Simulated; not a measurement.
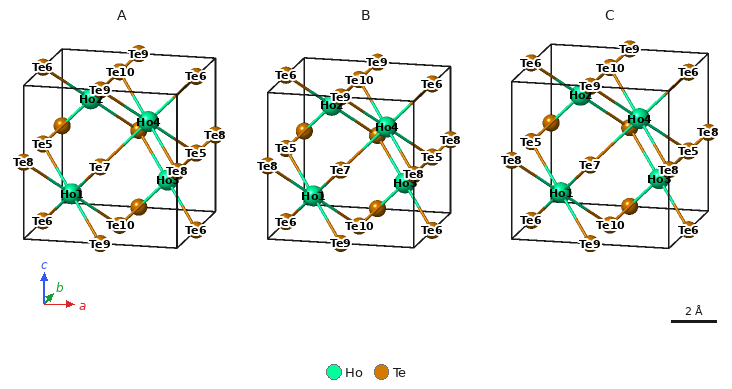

3 geometries from one relaxation of solid Ho₂Te₃ (a generated structure, set up in Pn-3m) (coarse preliminary run), in shuffled order. The picture is a ball-and-stick view of the cell of the calculation, seen slightly off an axis.

All numbers below come from DFT PBE, scalar-relativistic, plane waves, PAW; 4f electrons in the core of a trivalent norm-conserving potential. Settings: plane-wave cutoff 690 eV; k-point mesh 4 × 4 × 4; occupations gaussian; smearing width 0.1 eV; no spin polarisation; cell and atoms relaxed; force threshold 0.04 eV/Å; at most 70 steps.

Order the frames from highest to lowest energy.

B, A, C. They are steps 0, 1, 4, at +269 meV per atom, +29.1 meV per atom relative to the last. Over 3 accepted moves (4 points after the start) the energy falls by 269 meV per atom. All forces vanish by symmetry, so only the cell relaxes. Pressure: 14.01 GPa at the start and −0.01 GPa at the end. At 1 point the geometry stayed and the basis and grid were re-selected for the new cell (energy shift of 1.7 meV per atom at most each time). The atoms keep their places relative to the cell (all moves are under 0.005 Å). The volume changes by +24.3 %, with a = b = c 6.725 → 7.231 Å (+7.5 %). Some distances before and after: Ho1–Te10 2.912 → 3.131 Å. The space group stays Pn-3m (No. 224).

The PBE cell relaxation behind this (10 atoms in its input) took 3.1 min (wall time) on one thread of Intel Xeon at 2.7 GHz, with a peak memory of 1 GiB. Command: `dft run input.yaml --threads 1 --pin off --max-ram 2560MiB --backend cpu --events-out ev --progress --plain --runs-dir out`. The host was shared, and the program was a development build.
